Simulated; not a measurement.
Lu2Se3

```
Lu Se
1.0
     4.05058    0.00000    0.00000
    -2.02529    3.50791    0.00000
     0.00000    0.00000   10.60520
Lu Se
2 3
Direct
  0.66667 0.33333 0.17519
  0.33333 0.66667 0.82481
  0.66667 0.33333 0.69599
  0.33333 0.66667 0.30401
  0.00000 0.00000 0.00000
```

Space group P-3m1; a generated structure, not necessarily the stable one; not relaxed (largest force 0.5 eV/Å); computed pressure about −4 GPa in this cell.

All numbers below come from Kohn-Sham DFT of a periodic cell, LDA, built-in PAW.

**Predict the valence pseudo-density and electron localisation function between the atoms.**

Lu–Se (2.71 Å): ρ at the midpoint is about 0.37 e/Å³; the ELF is about 0.40 at the midpoint.
Lu–Se (2.99 Å): ρ at the midpoint is about 0.21 e/Å³; the ELF is about 0.30 at the midpoint and 0.10 at its lowest between the atoms: no shared electron pair shows on this line.

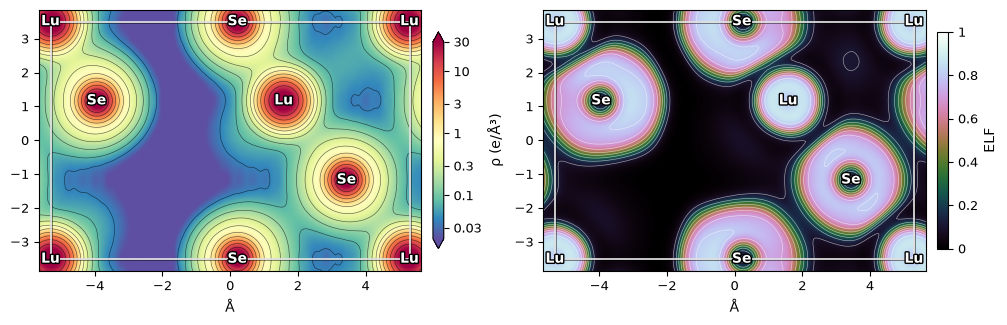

Computed valence pseudo-density and electron localisation function on the (110) plane of the conventional cell, in this order. 

The density is the valence pseudo-density of a PAW calculation; it isn't the true density close to the nuclei.

Time and hardware: the LDA band structure behind this (5 atoms in its input) took 33 s of wall time on 2 threads of Arm Neoverse N1, with a peak memory of 0.88 GiB. Command: `dft run input.yaml --threads 2 --pin off --max-ram 5632MiB --backend cpu --events-out ev --progress --plain --runs-dir out`. The host was shared with other jobs. The program was a development build.
